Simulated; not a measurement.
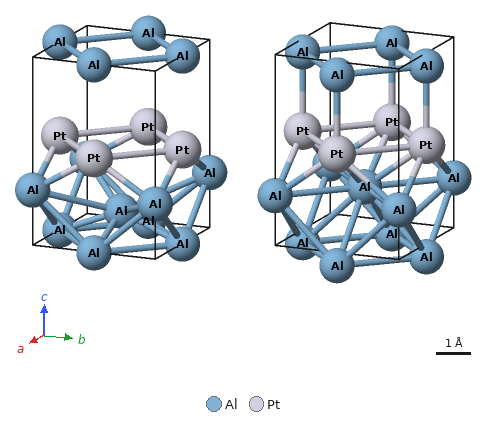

Two geometries of a crystal of Al2Pt (a generated structure, set up in P4mm) (coarse preliminary run), drawn at one scale. One is the start of a relaxation, the other its converged end. The picture is a ball-and-stick view of the cell of the calculation, seen slightly off an axis.

Computed with DFT PBE, scalar-relativistic, plane waves, PAW. Settings: plane-wave cutoff 420 eV; k-point mesh 4 × 4 × 4; occupations gaussian; smearing width 0.1 eV; no spin polarisation; cell and atoms relaxed; force threshold 0.04 eV/Å; at most 70 steps.

Which of the two is the end point?

Answer. The right one is the relaxed one. An Al atom moves most relative to the cell: 0.76 Å along +c. Largest moves by element: Al 0.76 Å, Pt 0.11 Å. The drawn cell changes as follows: a = b 4.063 → 4.101 Å (+0.9 %), c 5.894 → 5.980 Å (+1.4 %); the volume changes by +3.4 %. Near-neighbour distances that change, for instance: Al–Al 2.189 → 2.845 Å, Al–Pt 2.932 → 2.477 Å, Al–Pt 2.955 → 2.559 Å, Al–Pt 2.367 → 2.559 Å. Among the angles between lasting bonds that change: Al–Pt–Al 118.2° → 106.5°, Al–Pt–Pt 127.4° → 124.5°. The space group stays P4mm (No. 99). After 7 accepted moves (8 points after the start) the energy has fallen by 786 meV per atom. The largest force component goes from 7.1 to 0.0022 eV/Å. Pressure: 20.21 GPa at the start and 0.02 GPa at the end. The SCF was repeated once at an unchanged geometry on a basis and grid sized afresh for the cell, which shifted the energy by 0.2 meV per atom at most. Cost: 34 s on 1 thread of Intel(R) Xeon(R) Processor @ 2.70GHz, on a shared host, peak memory 0.37 GiB.

Limits of the set-up: the k-point mesh may be coarse for a cell with partly filled bands.
